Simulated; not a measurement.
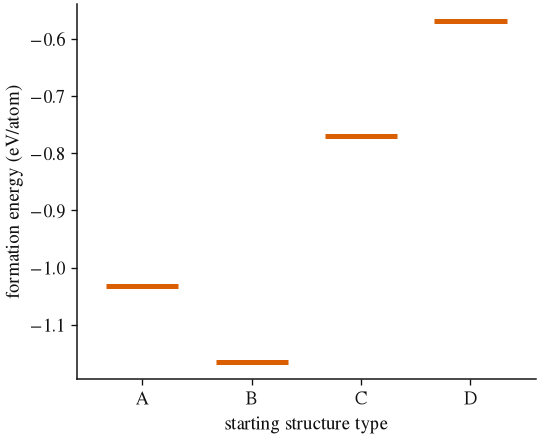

The figure shows the formation energy of each starting structure type for CaHBr. The labels are replaced by letters. In alphabetical order the cases are: AlClO type; CrCoGe type; LaAlGe type; LiCaPb type.

Computed with an electronic-structure code: a formula put on the sites of a structure type, uncorrected energy per atom over the elements' standard states (H N O F Cl as gases), plane-wave PAW DFT, cell and atoms relaxed at 0 K and 0 GPa, spin start parallel or as listed, metals to 4 meV/atom. Level: PBE, no spin polarisation.

wave cutoff 420 eV.

The names give the starting types; a cell can relax into another structure.

Which letter stands for which starting structure type?

A: LaAlGe type (−1.033 eV/atom); B: AlClO type (−1.165 eV/atom); C: LiCaPb type (−0.769 eV/atom); D: CrCoGe type (−0.569 eV/atom).

Limits of the calculation: a crossing between the sampled k points may be missed; weakly bound, no dispersion correction.

Run times: 4 timed runs behind this (PBE cell relaxation; inputs of 6 to 9 atoms) took 33 to 94 s of wall time each, on one thread of Arm Neoverse V1. The hosts were shared with other jobs. The program was a development build.
